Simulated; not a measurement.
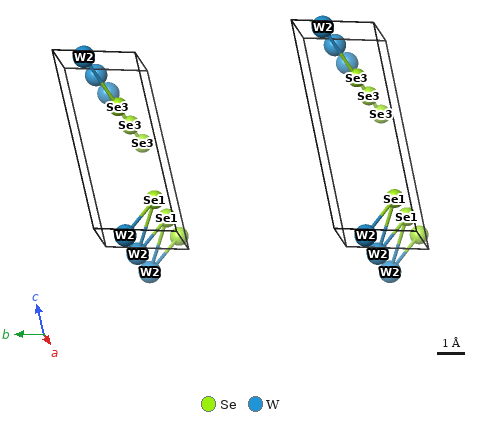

Two geometries of a crystal of WSe2 (a generated structure, set up in R3m), drawn at one scale. One is the start of a relaxation, the other its converged end. Style: ball-and-stick. Shown: the cell of the calculation, repeated 3 × 1 × 1 with one cell outlined, from a free direction.

Theory: DFT, PAW plane waves, PBE. (plane-wave cutoff 420 eV; k-point mesh 6 × 6 × 6; occupations cold; smearing width 0.2744 eV; no spin polarisation; cell and atoms relaxed; at most 40 steps)

Q: Which one is relaxed?

A: The right one is the relaxed one. The largest moves relative to the cell, 0.25 Å, are those of Se1 and Se3. Se3 goes along [1 −1 3]. W stays in place. The volume changes by +15.9 %, with a = b 3.343 → 3.320 Å (−0.7 %), c 6.843 → 7.947 Å (+16.1 %), α 75.9° → 77.9°, β 104.1° → 102.1°. Near-neighbour distances that change, for instance: Se1–W2 2.529 → 2.548 Å. The space group stays R3m (No. 160). Over 11 accepted moves (14 points after the start) the energy falls by 17.1 meV per atom. Largest force component: 0.54 eV/Å at the start, 0.0061 eV/Å at the end. Pressure: 2.34 GPa at the start and −0.01 GPa at the end. The line search rejected the trial step at point 1 of the run, counted from 0. The SCF was repeated twice at an unchanged geometry on a basis and grid sized afresh for the cell, which shifted the energy by 0.7 meV per atom at most. The run took about 2.2 core-minutes on a shared host.
